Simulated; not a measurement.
# TiO2: band-structure calculation

System: TiO2 (I4₁/amd, 6 atoms in the cell).
Method: DFT, r2SCAN, plane waves, PAW, no spin polarisation.

The structure was built on a prototype by a generator. The geometry comes from this level: r2SCAN (a point of a series of strains). It belongs to a series of runs on one base structure; here: hydrostatic strain +1.0%.

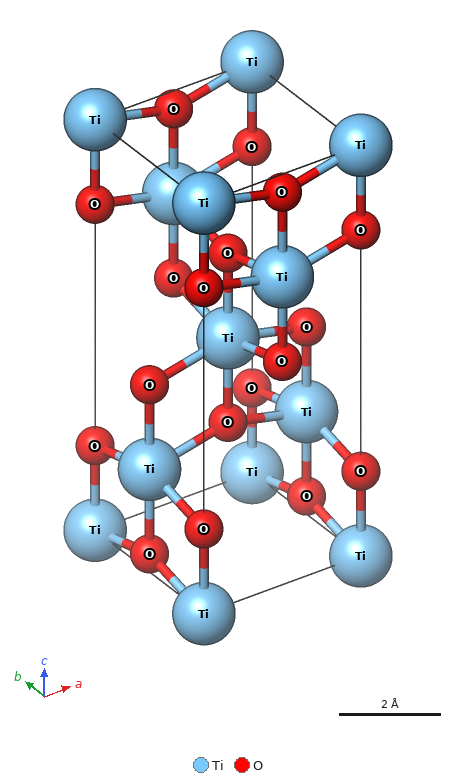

Figure 1. The structure as given in the input (ball-and-stick view of the cell 2 times as large as that of the calculation, set on its symmetry axes, seen at an oblique angle).

**Results in brief**

```tsv
quantity	value
outcome	converged
space group (tolerance 0.01 Å)	I4₁/amd (141)
electrons treated	48
free energy	−7292.6249 eV
Fermi energy	6.494 eV
gap on the k-point mesh	2.50 eV
pressure	−5.77 GPa
largest force (length of the vector)	0.003 eV/Å
hardware	2 threads of AMD EPYC (Zen 3), 144 GiB of memory available, shared host
wall time	13 s (CPU time 25 s)
peak memory	1.1 GiB
```

The cell is under a tension of 5.8 GPa at this level, so it is not at its volume of zero pressure.

**The input**
```yaml
crystal:
  lattice:
    - [-1.9077877987, 1.9077877987, 4.8396326517]
    - [1.9077877987, -1.9077877987, 4.8396326517]
    - [1.9077877987, 1.9077877987, -4.8396326517]
  atoms:
    - { symbol: Ti, position: [0.75, 0.25, 0.5] }
    - { symbol: Ti, position: [0.0, 0.0, 0.0] }
    - { symbol: O, position: [0.5439105238, 0.0439105238, 0.5] }
    - { symbol: O, position: [0.7939105238, 0.7939105238, 0.0] }
    - { symbol: O, position: [0.2060894762, 0.2060894762, 0.0] }
    - { symbol: O, position: [0.9560894762, 0.4560894762, 0.5] }
kpoints:
  mp_grid: { grid: [10, 10, 10] }
  band_path:
    path:
      - [0.0, 0.0, 0.0]
      - [0.0, 0.0, 0.5]
      - [0.25, 0.25, 0.25]
      - [0.0, 0.5, 0.0]
      - [0.5, 0.5, -0.5]
      - [0.2888485976, 0.7111514024, -0.2888485976]
      - [-0.2888485976, 0.2888485976, 0.2888485976]
      - [-0.0776971953, 0.0776971953, 0.5]
      - [0.5, 0.5, -0.0776971953]
      - [0.3, 0.3, -0.3]
      - [0.0, 0.0, 0.432292]
    npoints: 1
hamiltonian:
  xc: r2scan
scf:
  occupations: { method: fixed }
  n_extra_bands: 5
output:
  forces: true
  stress: true
  eigenvalues: true
  write_density: true
  write_potential: true
  elf: true
  volumetric_format: npy
```

Launch command:
```bash
dft run input.yaml --threads 2 --pin off --max-ram 20275MiB --backend cpu --events-out ev --progress --plain --runs-dir out
```

**What the program printed**
```
scf.n_extra_bands = 5 over 24 filled bands (N_el = 48.0): the run solves 29 bands
Engine: dft, x86_64-unknown-linux-gnu
Pseudopotentials: kind: paw
Pseudopotential: Ti, paw, valence charge 12, recommended cutoff 500 eV (meta_gga), Ti.paw
Pseudopotential: O, paw, valence charge 6, recommended cutoff 500 eV (meta_gga), O.paw
Functional definition: r2SCAN
  parameter k0 = 0.174
  parameter k1 = 0.065
  parameter a1 = 4.9479
  exchange = r2scan_x(k0 = k0, k1 = k1, a1 = a1)
  correlation = r2scan_c
Crystal: 6 atoms, lattice volume = 70.458 Å³
Basis set: ecut = 500 eV, 1757 PW (Γ), exchange–correlation on 180×180×180 points (64 copies of the dense FFT grid, shifted against one another)
Bands: 29, of which v1, the nominal top of the filled ones, is band 24 counted from 1 (23 counted from 0)
Symmetry: 16 space group operations
Space group: I41/amd (ITA 141), of the structure as read, at distance tolerance 4.1e-5 Å
k-points: 102 of 1000
Non-local potential: Ti, projectors of the file, l = 0: 3, l = 1: 2, l = 2: 3, l = 3: 1
Non-local potential: O, projectors of the file, l = 0: 2, l = 1: 2, l = 2: 1
PAW form: soft (Blöchl's): semilocal exchange-correlation on the pseudo side does not see the compensation charge
PAW frozen core: Ti, regenerated for the run's functional (the file was generated under x = pbe(κ = 0.804, μ = 0.2195149727645171), c = pbe(β = 0.06672455060314922))
PAW frozen core: O, regenerated for the run's functional (the file was generated under x = pbe(κ = 0.804, μ = 0.2195149727645171), c = pbe(β = 0.06672455060314922))
PAW one-centre angular grid: Ti, 590 points (default); XC on 160 Gauss nodes
PAW one-centre angular grid: O, 302 points (default); XC on 160 Gauss nodes
Initial density: superposition of atomic densities (neutral atoms: chi_scale 0, normalization atom), corrected by the library's trained network
Initial wavefunctions: pseudopotential atomic-orbital guess
Functional: x = r2scan, c = r2scan; τ floored in thin density (d = 2e-4 eV/Å³)
SCF iter   1: F=—  HF=-7292.609256 eV  |F-HF|=—  |Δ(HF+E_count)|=         —  Δρ=2.69e-2  dr2=6.03e-1  dr2_τ=3.78e-1  ethr=1.77e-3  ⟨swp⟩=3.9  Hψ=11102  notcnv=0  defer=150
preconditioner: auto → Resta (q_TF=auto, 2.559 Å⁻¹)  ε∞=6.7  [insulator: Δε(μ)=3.023 eV  Ē_g=10.471 eV  n_scr=22 (ndim 8)  ℏωp=25.0 eV  f_vac=0.109  ε∞_Penn≈6.7]
SCF iter   2: F=—  HF=-7292.632223 eV  |F-HF|=—  |Δ(HF+E_count)|=   2.30e-2  Δρ=1.28e-2  dr2=5.88e-2  dr2_τ=3.21e-2  ethr=1.26e-3  ⟨swp⟩=3.0  Hψ=6604  notcnv=0  defer=108
SCF iter   3: F=—  HF=-7292.624780 eV  |F-HF|=—  |Δ(HF+E_count)|=   7.44e-3  Δρ=4.07e-3  dr2=7.33e-3  dr2_τ=6.00e-4  ethr=1.23e-4  ⟨swp⟩=2.0  Hψ=4724  notcnv=0  defer=266
SCF iter   4: F=—  HF=-7292.624748 eV  |F-HF|=—  |Δ(HF+E_count)|=   3.25e-5  Δρ=1.17e-3  dr2=5.64e-4  dr2_τ=1.16e-4  ethr=1.53e-5  ⟨swp⟩=2.0  Hψ=4271  notcnv=0  defer=305
SCF iter   5: F=—  HF=-7292.624824 eV  |F-HF|=—  |Δ(HF+E_count)|=   7.67e-5  Δρ=1.97e-4  dr2=4.20e-5  dr2_τ=1.77e-6  ethr=1.18e-6  ⟨swp⟩=2.0  Hψ=4325  notcnv=0  defer=305
SCF iter   6: F=—  HF=-7292.624926 eV  |F-HF|=—  |Δ(HF+E_count)|=   1.02e-4  Δρ=4.94e-5  dr2=2.52e-6  dr2_τ=1.09e-7  ethr=8.74e-8  ⟨swp⟩=2.9  Hψ=4905  notcnv=0  defer=106
SCF iter   7: F=—  HF=-7292.624927 eV  |F-HF|=—  |Δ(HF+E_count)|=   5.07e-7  Δρ=2.25e-5  dr2=4.26e-7  dr2_τ=1.89e-8  ethr=5.24e-9  ⟨swp⟩=2.0  Hψ=4035  notcnv=0  defer=106
SCF iter   8: F=-7292.624927 eV  HF=-7292.624927 eV  |F-HF|=1.71e-9  |Δ(HF+E_count)|=   1.88e-8  Δρ=2.65e-6  dr2=5.52e-9  dr2_τ=9.86e-11  ethr=2.08e-10  ⟨swp⟩=14.7  Hψ=20717  notcnv=0
SCF 1 converged in 8 iterations: F = -7292.624927 eV  dr2 = 5.52e-9
  greatest PAW one-centre occupation: 1.000 electrons in one spin orbital (limit 2), on the Ti atom at site 1 (counted from 0), in its partial waves of l = 0
```

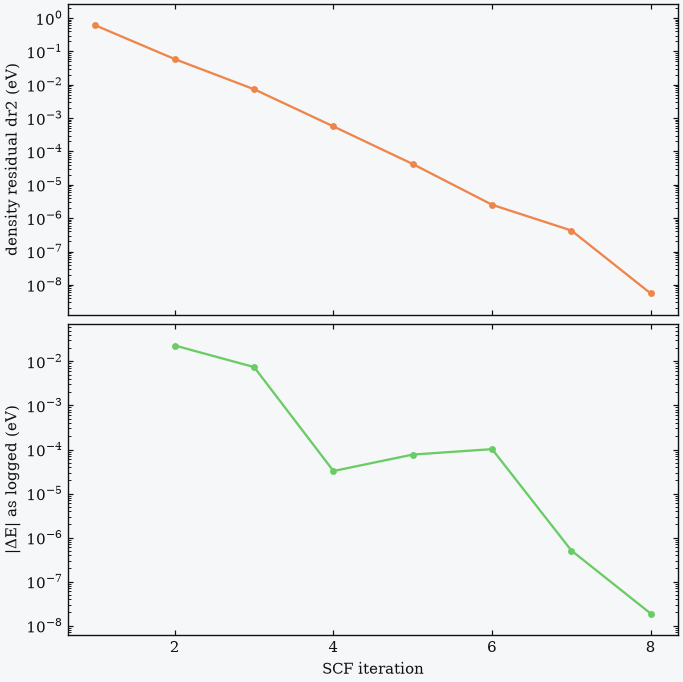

Figure 2. Convergence of the self-consistent field: density residual dr2 and size of the energy change against the SCF iteration. The residual falls at every step.

```
NSCF: frozen V_eff on 11 k-points
SCF converged after 8 iterations
Free energy (F): -7292.624927 eV
Harris-Foulkes:  -7292.624927 eV  (|F-HF|=1.71e-9)
Internal energy: -7292.624927 eV  (E = F + TS)
E sigma→0 (E₀):  -7292.624927 eV
Fermi energy:    6.494442 eV
--- Per-component energies (eV) ---
  E_band       = -526.145910
  E_kinetic    = 1247.485309
  E_local      = -3624.746566  (includes V_loc(G=0)·N_el)
  E_nonlocal   = 191.691503
  E_hartree    = 1401.409084
  E_xc         = -481.717717
  E_vxc        = -691.973894  (∫ρ·V_xc dr)
  E_paw        = -2746.877016  (= ΣΔE_a)
  E_vpaw       = -497.319780  (= ΣTr[D̂ρ^β])
  E_aug_tail   = 0.004372  (compensation charges beyond the density's cutoff)
  E_vtau       = 45.894482  (kinetic-family band-sum trace: ∫τ·v_τ [+ j·A + Jᵃ·Aᵃ] dr)
  E_ewald      = -3279.239218
  E_core_change = -0.634678  (= ΣΔE_core)
  E_smearing   = -0.000000  (= −TS)
  E_closure    = 0.000000  (closes the sum)
  Σ components = -7292.624927   (vs F -7292.624927, Δ=0.00e0)
--- Forces (eV/Å), atoms counted from 1 ---
  atom   1  Ti     0.00000000     0.00000000     0.00000000
  atom   2  Ti     0.00000000    -0.00000000     0.00000000
  atom   3  O      0.00000000    -0.00000000    -0.00266274
  atom   4  O     -0.00000000     0.00000000    -0.00266274
  atom   5  O      0.00000000     0.00000000     0.00266274
  atom   6  O     -0.00000000     0.00000000     0.00266274
  max |Σ_I F_I| component: 2.17e-18 eV/Å
--- Stress (GPa, compression-positive) ---
       -6.228655       0.000000       0.000000
        0.000000      -6.228655       0.000000
       -0.000000      -0.000000      -4.840224
  P = ⅓ Tr σ = -5.7658 GPa (-57.658 kbar)
--- Band table (eV; the first three rows and the last of 102) ---
  k-point 0: bands = ["-52.1895", "-52.1382", "-27.5491", "-27.3278", "-27.3278", "-27.2660", "-27.2660", "-27.1933", "-12.0408", "-11.0301", "-10.9561", "-10.5734", "2.5352", "2.6545", "2.6545", "3.1019", "4.4727", "4.4857", "4.4857", "5.7106", "5.7327", "5.7327", "6.0872", "6.0872", "8.9958", "9.6684", "10.8532", "10.8532", "10.8616"]
  k-point 1: bands = ["-52.1879", "-52.1391", "-27.5483", "-27.3452", "-27.3338", "-27.2755", "-27.2662", "-27.1897", "-11.9501", "-10.9774", "-10.9178", "-10.5501", "2.4581", "2.5264", "2.5435", "3.1192", "4.2988", "4.5761", "4.5808", "5.5025", "5.5233", "5.6468", "5.7583", "6.1975", "9.3808", "9.7296", "10.4210", "10.6247", "10.7024"]
  k-point 2: bands = ["-52.1833", "-52.1418", "-27.5461", "-27.3868", "-27.3490", "-27.3006", "-27.2647", "-27.1864", "-11.7002", "-10.8453", "-10.8127", "-10.4915", "2.0946", "2.3020", "2.4964", "3.2221", "3.9019", "4.3765", "4.6064", "4.8322", "4.9283", "5.3686", "5.9046", "6.2993", "9.7666", "9.9736", "10.1101", "10.4758", "10.4940"]
  k-point 101: bands = ["-52.1639", "-52.1639", "-27.3741", "-27.3741", "-27.3476", "-27.3476", "-27.2460", "-27.2460", "-11.4957", "-11.4957", "-10.8255", "-10.8255", "2.7351", "2.7351", "2.8066", "2.8066", "4.5173", "4.5173", "5.1498", "5.1498", "5.2679", "5.2679", "6.4115", "6.4115", "9.3215", "9.3215", "10.5790", "10.5790", "11.1522"]
```

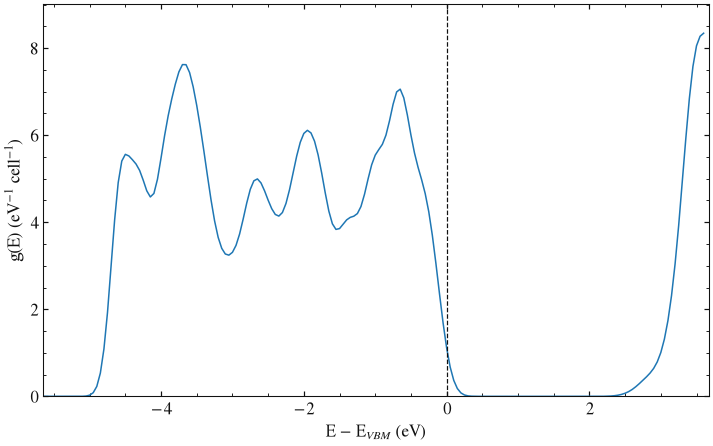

Figure 3. Density of states (the curve is built from the levels of the k mesh with Gaussians 0.3 eV wide, which also blur the band edges), with energies from the valence-band top. There is a gap of 2.50 eV on the k-point mesh. Small ripples come from the finite k-point mesh.

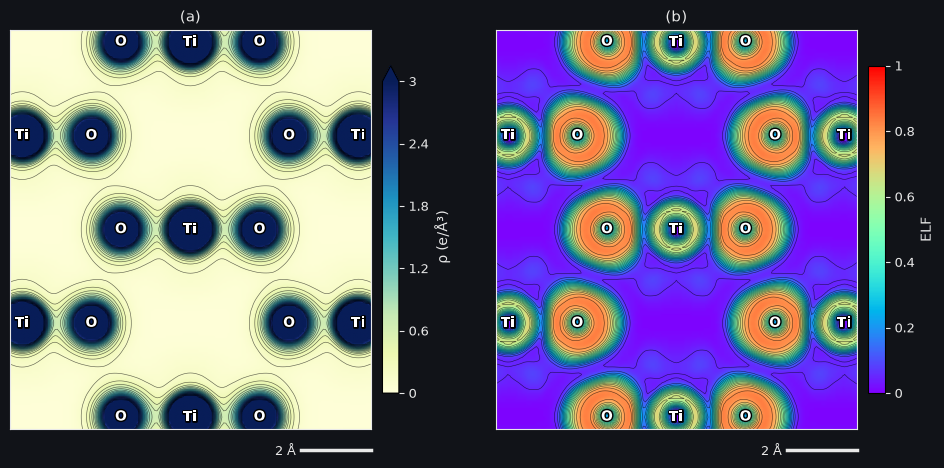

Figure 4. (a) valence electron density; (b) electron localisation function on the (110) plane of the conventional cell. Atoms in the plane: Ti and O. Ti–O (1.99 Å): ρ at the midpoint is about 0.65 e/Å³; the ELF is about 0.20 at the midpoint. Away from the nuclei the density in this plane falls to 0.02 e/Å³ at its lowest. The strong features right at Ti lie inside the PAW spheres (semicore, d or f shells) and say nothing about bonding. The plotted fields are those of the smooth pseudo-waves, so they aren't physical inside the PAW spheres.

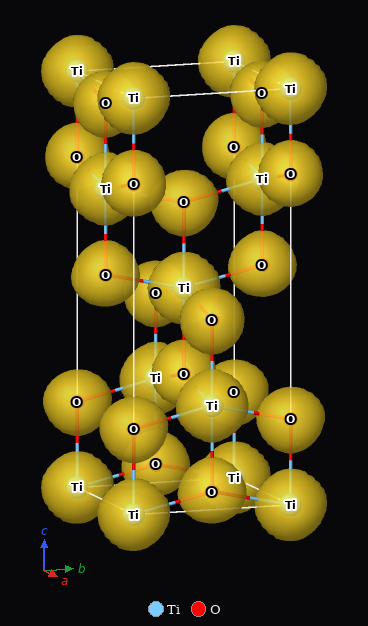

Figure 5. Isosurface of the valence electron density at 1 e/Å³ (yellow), seen slightly off an axis. Sticks mark near contacts. The outline is the cell set on symmetry axes. At this value the density breaks into separate islands; it holds about 70 % of the electrons treated as valence (semicore included). It is pinched off along the Ti–O (1.95 Å) and Ti–O (1.99 Å) contacts. On the grid the lowest density along these lines, outside the cores, is 0.71 e/Å³ (Ti–O, 1.95 Å) and 0.65 e/Å³ (Ti–O, 1.99 Å).
